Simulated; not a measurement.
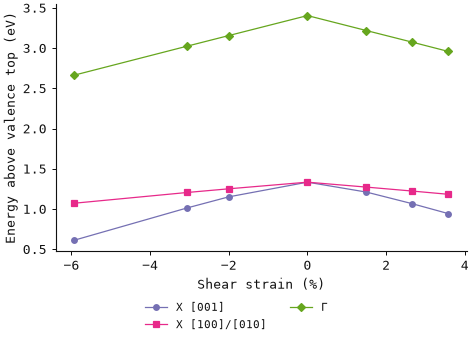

Lowest conduction level at each named k point, counted from the valence-band top at Γ.

System: zincblende BP, space group F-43m, 2 atoms in the primitive cell, relaxed with r2SCAN; unstrained, cubic a = 4.537 Å. The cell is sheared in the xy plane (engineering strain), and the atoms are relaxed again with r2SCAN. Points keep the names of the unstrained cell; those that the strain makes unlike carry their directions on the cubic axes x, y, z. Method: PBE, built-in PAW set, no spin polarisation, no spin-orbit coupling, 10×10×10 k mesh, 420 eV cutoff, Fermi-Dirac smearing of 0.02 eV.

**How does the strain split the X points of the conduction band?**

Unstrained, the X points are equivalent. At −5.93 % the lowest conduction level is 0.61 eV at X [001] and 1.07 eV at X [100]/[010] above the valence top, a splitting of 0.46 eV, or 78 meV for each 1 % of strain on average.

The values:
```csv
strain,X [001] (eV),X [100]/[010] (eV),Γ (eV)
−5.93 %,0.61,1.07,2.66
−3.06 %,1.01,1.21,3.02
−2 %,1.15,1.25,3.16
0 %,1.33,1.33,3.41
+1.5 %,1.21,1.27,3.22
+2.65 %,1.07,1.22,3.08
+3.58 %,0.94,1.18,2.96
```

The smallest gap over all k points computed is 0.61, 1.01, 1.11, 1.24, 1.15, 1.05 and 0.94 eV in turn; it lies up to 0.09 eV under the lowest value plotted. The strain splits the threefold valence top at Γ, and levels count from its highest part. LDA, GGA and most meta-GGA functionals understate gaps.

Cost: 7 timed runs behind this (PBE single point; inputs of 2 atoms) took 0.94 to 4.1 s of wall time each (median 1.9 s), on 2 to 4 threads of Intel Xeon at 2.5 GHz (Skylake/Cascade Lake), where recorded. Launch command of the longest: `dft run input.yaml --threads 2 --pin off --max-ram 2211MiB --backend cpu --events-out ev --progress --plain --runs-dir out`. Some hosts were shared with other jobs. The program was a development build.
